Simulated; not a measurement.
# Geometry relaxation of As₂Se₃ (part 2 of 2)

Continued. System: As₂Se₃ (R-3m, 5 atoms in the cell). Method: DFT PBE, scalar-relativistic, plane waves, PAW, no spin polarisation; cutoff 420 eV, 6×6×6 k-mesh, Gaussian smearing of 0.02 eV. The structure was made by a generator, so it may or may not be a known phase.

Geometry of the input (Å; fractional positions):
```
3.9774  2.2964  3.6787
-3.9774  2.2964  3.6787
0.0000  -4.5927  3.6787
As 0.7656  0.7656  0.7656
As 0.2344  0.2344  0.2344
Se -0.0000  0.5000  -0.0000
Se 0.0000  0.0000  0.5000
Se 0.5000  -0.0000  -0.0000
```

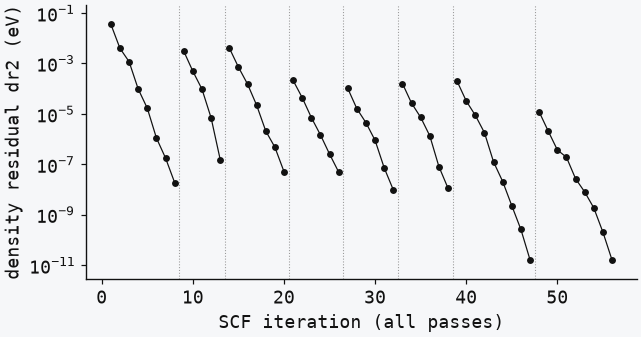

Fig. 1: Convergence of the self-consistent field: density residual dr2 against the SCF iteration. The dotted lines part the SCF passes of the relaxation: geometry steps, rejected trials and re-solves on a re-selected basis. The 8 passes take 5 to 9 iterations each, 56 in all.

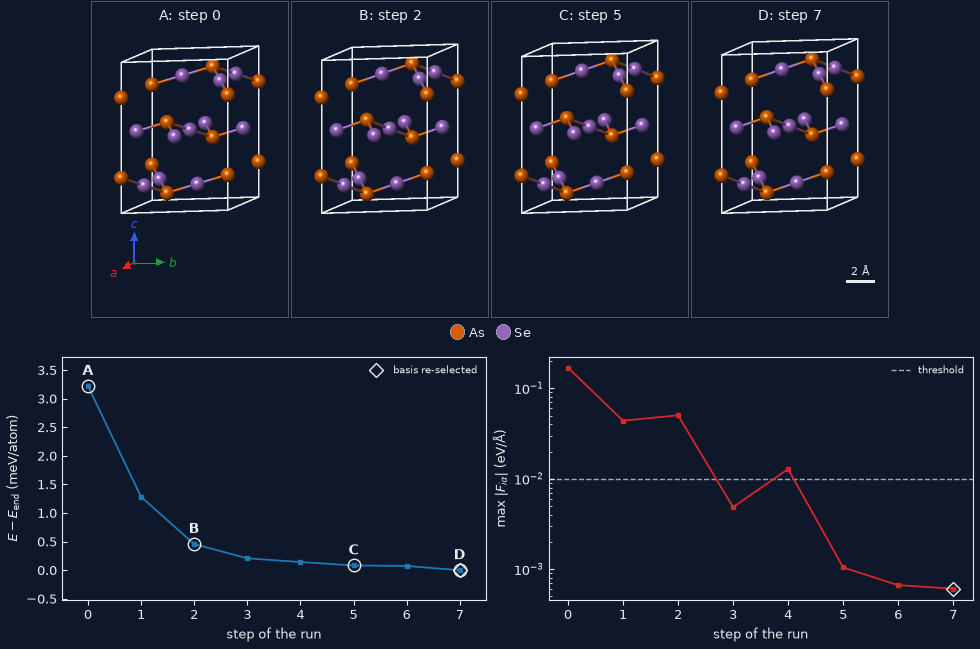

Fig. 2: Frames of the relaxation (ball-and-stick view of the cell 3 times as large as that of the calculation, set on its symmetry axes, seen slightly off an axis) above the curves, on which the letters mark them (the first geometry is step 0 here and step 1 in the log).

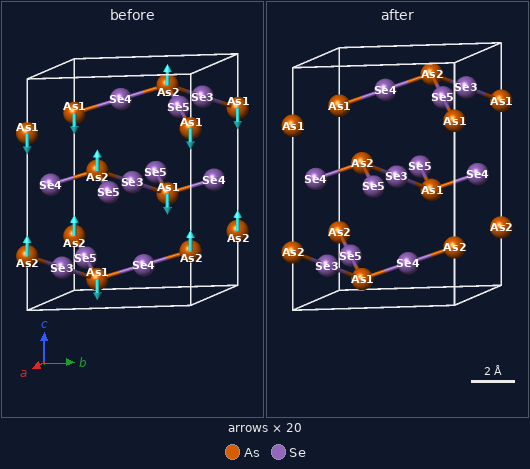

Fig. 3: Before (left) and after (right) the relaxation, at one scale (ball-and-stick view of the cell 3 times as large as that of the calculation, set on its symmetry axes, seen slightly off an axis). The teal arrows give the displacements (without the part carried along by the change of the cell), magnified 20 times. The largest moves relative to the cell, 0.051 Å, are those of As1 and As2. Se stays in place. The drawn cell changes as follows: a = b 7.955 → 7.878 Å (−1.0 %), c 11.036 → 11.566 Å (+4.8 %); the volume changes by +2.8 %. Distances before and after: As1–Se3 2.415 → 2.422 Å. Among the angles that change: Se3–As2–Se4 110.9° → 108.8°. The space group stays R-3m (No. 166). After 6 geometry steps the energy has fallen by 3.1 meV per atom. The largest force component goes from 0.17 to 0.00061 eV/Å. Pressure: 0.31 GPa at the start and 0.00 GPa at the end. A last SCF at the same geometry on a re-selected plane-wave basis shifts the energy by −0.1 meV per atom. (Atoms are counted from 1 in the order of the input.)

```
basis re-selected at this cell: Δ(F+E_penalty+E_count) = -3.709e-4 eV, ΔP = +0.001 GPa vs the last step (what re-selecting the basis moved, of the pressure what is left beyond the Pulay correction that the steps carried, after the strain that the cell walked since its last selection, with what the two solves' SCF thresholds leave and, on support functions, any second-order correction that the steps lacked; it is no measure of the basis error at this ecutwfc). This SCF's stress stands 6.89e-3 GPa from its target on what of the cell is left free (relax.cell.stress_tol is 5.00e-2 GPa) and its largest allowed force component is 6.10e-4 eV/Å (relax.f_tol is 1.00e-2 eV/Å): within both
SCF converged after 9 iterations
Free energy (F): -26117.558907 eV
Harris-Foulkes:  -26117.558907 eV  (|F-HF|=7.64e-11)
Internal energy: -26117.558694 eV  (E = F + TS)
E sigma→0 (E₀):  -26117.558801 eV
Entropy (-TS):   -0.000213 eV (-0.043 meV/atom)
Fermi energy:    2.250470 eV
--- Per-component energies (eV) ---
  E_band       = -2109.578992
  E_kinetic    = 553.094132
  E_local      = -14943.910109  (includes V_loc(G=0)·N_el)
  E_nonlocal   = -3127.115384
  E_hartree    = 7366.056780
  E_xc         = -466.032650
  E_vxc        = -445.699128  (∫ρ·V_xc dr)
  E_paw        = -9403.328060  (= ΣΔE_a)
  E_vpaw       = 1121.939887  (= ΣTr[D̂ρ^β])
  E_aug_tail   = -0.001765  (compensation charges beyond the density's cutoff)
  E_ewald      = -6096.321638
  E_smearing   = -0.000213  (= −TS)
  E_closure    = -0.000000  (closes the sum)
  Σ components = -26117.558907   (vs F -26117.558907, Δ=0.00e0)
--- Forces (eV/Å), atoms counted from 1 ---
  atom   1  As     0.00000000    -0.00000000    -0.00061001
  atom   2  As     0.00000000     0.00000000     0.00061001
  atom   3  Se    -0.00000000     0.00000000     0.00000000
  atom   4  Se    -0.00000000    -0.00000000    -0.00000000
  atom   5  Se    -0.00000000     0.00000000     0.00000000
  max |Σ_I F_I| component: 5.06e-19 eV/Å
--- Stress (GPa, compression-positive) ---
       -0.000260      -0.000000       0.000000
       -0.000000      -0.000260      -0.000000
        0.000000      -0.000000       0.006890
  P = ⅓ Tr σ = 0.0021 GPa (0.021 kbar)
--- Band table (eV; the first three rows and the last of 32) ---
  k-point 0: bands = ["-44.8451", "-44.8447", "-44.8447", "-44.7981", "-44.7980", "-44.7980", "-44.7483", "-44.7483", "-44.7479", "-44.6068", "-44.6068", "-44.6067", "-44.6033", "-44.6033", "-44.6033", "-33.9845", "-33.9845", "-33.9840", "-33.9840", "-33.9533", "-33.9533", "-33.9531", "-33.9531", "-33.9449", "-33.9447", "-11.6942", "-9.8525", "-9.8525", "-9.2419", "-5.2225", "-2.5858", "-2.5858", "-0.4017", "0.6208", "0.6208", "1.5216", "1.7730", "1.7730", "2.0373", "2.6475", "2.6475", "2.8870", "6.5166", "7.0498", "8.3444", "8.3444", "8.6218"]
  k-point 1: bands = ["-44.8450", "-44.8447", "-44.8447", "-44.7981", "-44.7980", "-44.7980", "-44.7483", "-44.7483", "-44.7480", "-44.6068", "-44.6068", "-44.6067", "-44.6033", "-44.6033", "-44.6033", "-33.9845", "-33.9845", "-33.9840", "-33.9840", "-33.9533", "-33.9533", "-33.9531", "-33.9531", "-33.9448", "-33.9447", "-11.6383", "-10.2036", "-9.8514", "-8.8166", "-5.5503", "-2.5826", "-2.2609", "-0.4299", "0.5449", "0.6365", "1.2238", "1.6006", "1.8798", "2.0595", "2.2640", "3.0288", "3.4331", "6.6626", "6.7880", "7.8644", "7.8702", "8.8740"]
  k-point 2: bands = ["-44.8450", "-44.8447", "-44.8447", "-44.7981", "-44.7980", "-44.7980", "-44.7483", "-44.7482", "-44.7480", "-44.6068", "-44.6068", "-44.6067", "-44.6033", "-44.6033", "-44.6033", "-33.9845", "-33.9844", "-33.9841", "-33.9840", "-33.9533", "-33.9533", "-33.9532", "-33.9531", "-33.9448", "-33.9447", "-11.4835", "-10.6505", "-9.8493", "-8.1639", "-6.2121", "-2.5764", "-1.6090", "-0.5640", "0.5058", "0.7052", "0.7637", "1.2242", "1.7748", "1.8269", "2.7155", "3.5474", "3.9375", "6.1818", "7.0744", "7.3224", "7.6442", "9.1789"]
  k-point 31: bands = ["-44.8450", "-44.8447", "-44.8447", "-44.7981", "-44.7980", "-44.7980", "-44.7483", "-44.7483", "-44.7479", "-44.6068", "-44.6068", "-44.6068", "-44.6033", "-44.6033", "-44.6033", "-33.9845", "-33.9845", "-33.9840", "-33.9840", "-33.9533", "-33.9533", "-33.9531", "-33.9531", "-33.9449", "-33.9447", "-11.6001", "-9.9020", "-9.9020", "-9.2749", "-5.2179", "-2.7185", "-2.7185", "-1.1756", "1.1091", "1.1091", "1.7895", "1.7895", "1.8519", "2.2842", "2.5274", "2.9210", "2.9210", "6.8158", "7.9310", "8.1693", "8.1693", "9.0447"]
--- Relaxed structure (7 steps of the walk, 7 accepted, 1 SCFs on fresh bases) ---
  F+E_penalty+E_count = -26117.55890722 eV   max|allowed force component| = 6.100e-4 eV/Å   (the final SCF, on the basis selected at the relaxed cell)
  cell:  # Å, volume = 207.1955 Å³
    - [3.938812418821134, 2.2740744102938226, 3.8553083997198363]
    - [-3.938812418821134, 2.2740744102938226, 3.8553083997198363]
    - [-3.690681598809489e-34, -4.548148820587645, 3.8553083997198363]
  atoms:
    - { symbol: As, position: [0.7611751823232751, 0.7611751823232751, 0.7611751823232751] }
    - { symbol: As, position: [0.23882481767672506, 0.23882481767672506, 0.23882481767672506] }
    - { symbol: Se, position: [0.0, 0.5, 2.7755575615628914e-17] }
    - { symbol: Se, position: [2.7755575615628914e-17, 2.7755575615628914e-17, 0.5] }
    - { symbol: Se, position: [0.5, 0.0, 2.7755575615628914e-17] }
```

Trajectory as extended XYZ (Å, eV, eV/Å), 8 frames, from step=1 to step=8:
```
5
Lattice="3.9774 2.2964 3.6787 -3.9774 2.2964 3.6787 0.0000 -4.5927 3.6787" Properties=species:S:1:pos:R:3:forces:R:3 step=1 energy=-26117.54279 pressure_GPa=0.31
As    0.0000    0.0000    8.4488    0.0000   0.0000  -0.1696
As    0.0000    0.0000    2.5874    0.0000   0.0000   0.1696
Se   -1.9887    1.1482    1.8394    0.0000   0.0000   0.0000
Se    0.0000   -2.2964    1.8394    0.0000   0.0000   0.0000
Se    1.9887    1.1482    1.8394    0.0000   0.0000   0.0000
5
Lattice="3.9701 2.2921 3.6982 -3.9701 2.2921 3.6982 0.0000 -4.5842 3.6982" Properties=species:S:1:pos:R:3:forces:R:3 step=2 energy=-26117.55249 pressure_GPa=-0.05
As    0.0000    0.0000    8.4550    0.0000   0.0000  -0.0438
As    0.0000    0.0000    2.6395    0.0000   0.0000   0.0438
Se   -1.9850    1.1461    1.8491    0.0000   0.0000   0.0000
Se    0.0000   -2.2921    1.8491    0.0000   0.0000   0.0000
Se    1.9850    1.1461    1.8491    0.0000   0.0000   0.0000
5
Lattice="3.9417 2.2757 3.7254 -3.9417 2.2757 3.7254 0.0000 -4.5515 3.7254" Properties=species:S:1:pos:R:3:forces:R:3 step=3 energy=-26117.55662 pressure_GPa=-0.14
As    0.0000    0.0000    8.4704    0.0000   0.0000   0.0503
As    0.0000    0.0000    2.7057    0.0000   0.0000  -0.0503
Se   -1.9708    1.1379    1.8627    0.0000   0.0000   0.0000
Se    0.0000   -2.2757    1.8627    0.0000   0.0000   0.0000
Se    1.9708    1.1379    1.8627    0.0000   0.0000   0.0000
5
Lattice="3.9354 2.2721 3.7582 -3.9354 2.2721 3.7582 0.0000 -4.5442 3.7582" Properties=species:S:1:pos:R:3:forces:R:3 step=4 energy=-26117.55786 pressure_GPa=0.05
As    0.0000    0.0000    8.5576    0.0000   0.0000  -0.0049
As    0.0000    0.0000    2.7171    0.0000   0.0000   0.0049
Se   -1.9677    1.1361    1.8791    0.0000   0.0000   0.0000
Se    0.0000   -2.2721    1.8791    0.0000   0.0000   0.0000
Se    1.9677    1.1361    1.8791    0.0000   0.0000   0.0000
5
Lattice="3.9343 2.2715 3.7860 -3.9343 2.2715 3.7860 0.0000 -4.5429 3.7860" Properties=species:S:1:pos:R:3:forces:R:3 step=5 energy=-26117.55819 pressure_GPa=0.07
As    0.0000    0.0000    8.6277    0.0000   0.0000  -0.0128
As    0.0000    0.0000    2.7303    0.0000   0.0000   0.0128
Se   -1.9671    1.1357    1.8930    0.0000   0.0000   0.0000
Se    0.0000   -2.2715    1.8930    0.0000   0.0000   0.0000
Se    1.9671    1.1357    1.8930    0.0000   0.0000   0.0000
5
Lattice="3.9378 2.2735 3.8174 -3.9378 2.2735 3.8174 0.0000 -4.5470 3.8174" Properties=species:S:1:pos:R:3:forces:R:3 step=6 energy=-26117.55849 pressure_GPa=0.01
As    0.0000    0.0000    8.7074    0.0000   0.0000   0.0010
As    0.0000    0.0000    2.7449    0.0000   0.0000  -0.0010
Se   -1.9689    1.1368    1.9087    0.0000   0.0000   0.0000
Se    0.0000   -2.2735    1.9087    0.0000   0.0000   0.0000
Se    1.9689    1.1368    1.9087    0.0000   0.0000   0.0000
5
Lattice="3.9388 2.2741 3.8553 -3.9388 2.2741 3.8553 0.0000 -4.5481 3.8553" Properties=species:S:1:pos:R:3:forces:R:3 step=7 energy=-26117.55854 pressure_GPa=0.00
As    0.0000    0.0000    8.8037    0.0000   0.0000  -0.0007
As    0.0000    0.0000    2.7622    0.0000   0.0000   0.0007
Se   -1.9694    1.1370    1.9277    0.0000   0.0000   0.0000
Se    0.0000   -2.2741    1.9277    0.0000   0.0000   0.0000
Se    1.9694    1.1370    1.9277    0.0000   0.0000   0.0000
5
Lattice="3.9388 2.2741 3.8553 -3.9388 2.2741 3.8553 0.0000 -4.5481 3.8553" Properties=species:S:1:pos:R:3:forces:R:3 step=8 energy=-26117.55891 pressure_GPa=0.00
As    0.0000    0.0000    8.8037    0.0000   0.0000  -0.0006
As    0.0000    0.0000    2.7622    0.0000   0.0000   0.0006
Se   -1.9694    1.1370    1.9277    0.0000   0.0000   0.0000
Se    0.0000   -2.2741    1.9277    0.0000   0.0000   0.0000
Se    1.9694    1.1370    1.9277    0.0000   0.0000   0.0000
```

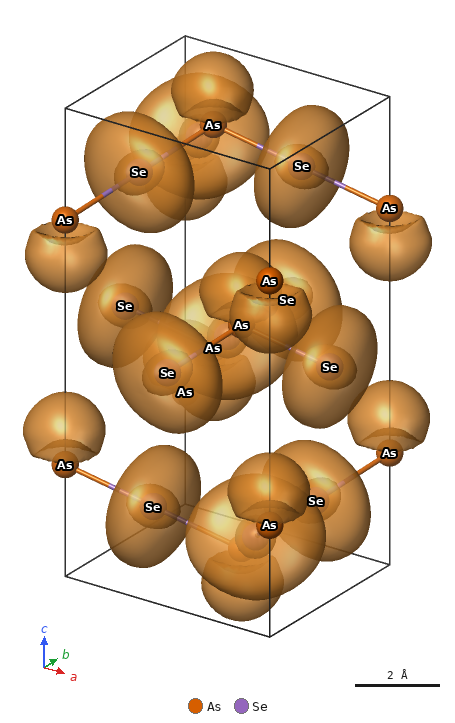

Fig. 4: Isosurface of the ELF at 0.65 (orange), seen slightly off an axis. Only the valence region is drawn (cores and ρ < 0.01 e/Å³ removed). Sticks mark near contacts. The outline is the cell set on symmetry axes. Values along some short contacts: As–Se (2.42 Å): the ELF peaks at about 0.70 between the atoms. The fields are those of the smooth PAW valence density.

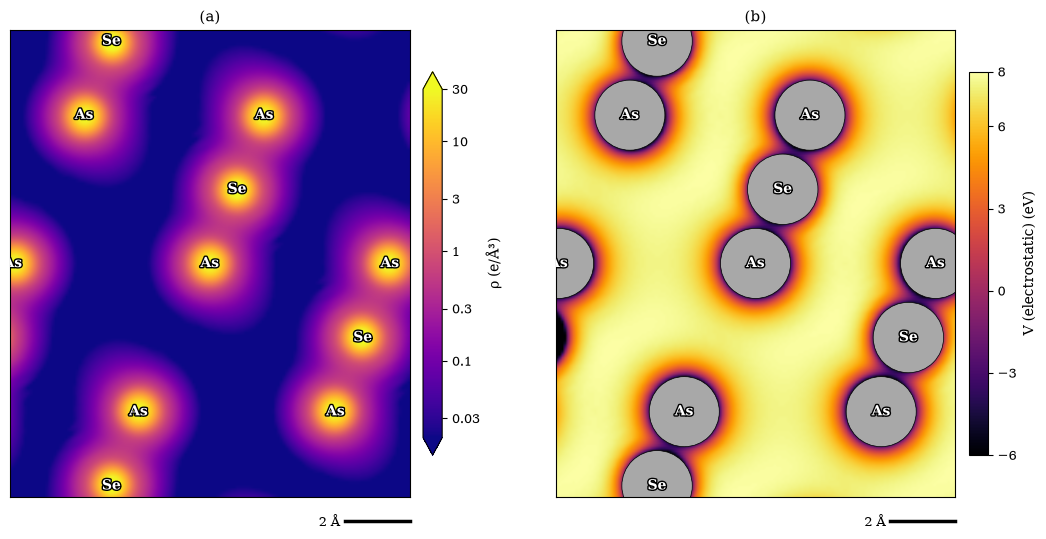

Fig. 5: (a) valence charge density (pseudo); (b) electrostatic potential (local pseudopotential plus Hartree) felt by an electron on the (110) plane of the conventional cell. Grey discs, where drawn, cover atomic cores. The section cuts through As and Se sites. As–Se (2.42 Å): ρ at the midpoint is about 0.53 e/Å³. The density dies away to nearly zero in the voids. Outside the cores the potential energy rises away from the atoms and is highest about 2.4 Å from the nearest atoms; outside the discs it spans about 14 eV, and its zero is arbitrary.

Time and hardware: the PBE cell relaxation behind this (5 atoms in its input) needed 5.1 min of wall time on one thread of Arm Neoverse N1, with a peak memory of 0.56 GiB. Launch command: `dft run input.yaml --threads 1 --pin off --max-ram 2560MiB --backend cpu --events-out ev --progress --plain --runs-dir out`. The host was shared with other jobs. The program was a development build.
